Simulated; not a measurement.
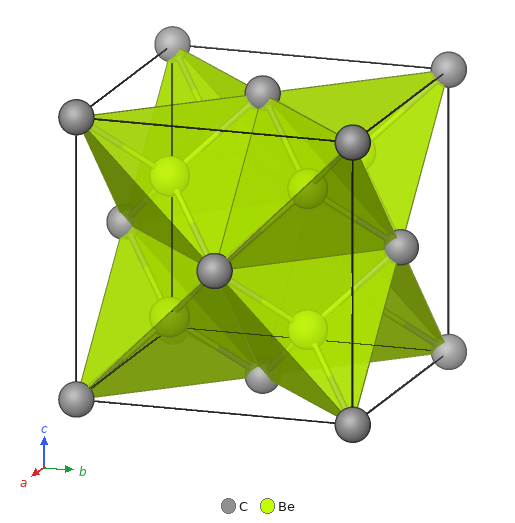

The structure above is drawn in polyhedral style and viewed slightly off an axis. The edges of the conventional unit cell are marked.

Be2C, antifluorite, space group Fm-3m (No. 225), a = 4.321 Å, b = 4.321 Å, c = 4.321 Å, α = 90.00°, β = 90.00°, γ = 90.00°. Provenance: a structure type filled with these elements by a generator (whether the compound takes this form wasn't checked). Earlier steps of the study, as a rule a relaxation of our own, may have changed the cell and positions, so they can lie some per cent off the listed ones. The program was used for an electronic-structure calculation on it.

This one geometry was computed with an electronic-structure code (DFT, plane waves, PAW) at three levels of theory: HSE06, r2SCAN and PBE. It was relaxed beforehand with r2SCAN.

Question: Which level gives the highest pressure at this volume, and what does that say about its equilibrium volume?

Answer: Highest: PBE (1.1 GPa), which points to the largest equilibrium volume. Lowest, with the smallest volume: HSE06 (-2.2 GPa). Levels within 0.5 GPa of each other can't be told apart.

Question: How does the band gap change with the level of theory?

Answer: PBE: a gap of 1.17 eV, indirect; r2SCAN: a gap of 1.53 eV, indirect; HSE06: a gap of 1.91 eV, indirect.

Question: Collect the results in a table.

Answer:
| level | cutoff (eV) | k-mesh of the run's cell | gap (eV) | pressure (GPa) |
| --- | --- | --- | --- | --- |
| HSE06 | 420 | 8×8×8 | 1.91 | -2.2 |
| r2SCAN | 500 | 10×10×10 | 1.53 | 0.0 |
| PBE | 420 | 10×10×10 | 1.17 | 1.1 |

Gaps are taken on the k-mesh, the band path or extra points of each run.

Wall-clock times with 3 atoms in the input: PBE single point, 0.45 s; r2SCAN single point, 0.8 s; HSE06 single point, 14 s. They ran on 4 threads of Arm Neoverse V1. Launch command: `dft run input.yaml --threads 4 --pin off --max-ram 4608MiB --backend cpu --events-out ev --progress --plain --runs-dir out`. This isn't a like-for-like benchmark. The hosts were shared with other jobs. The program was a development build.
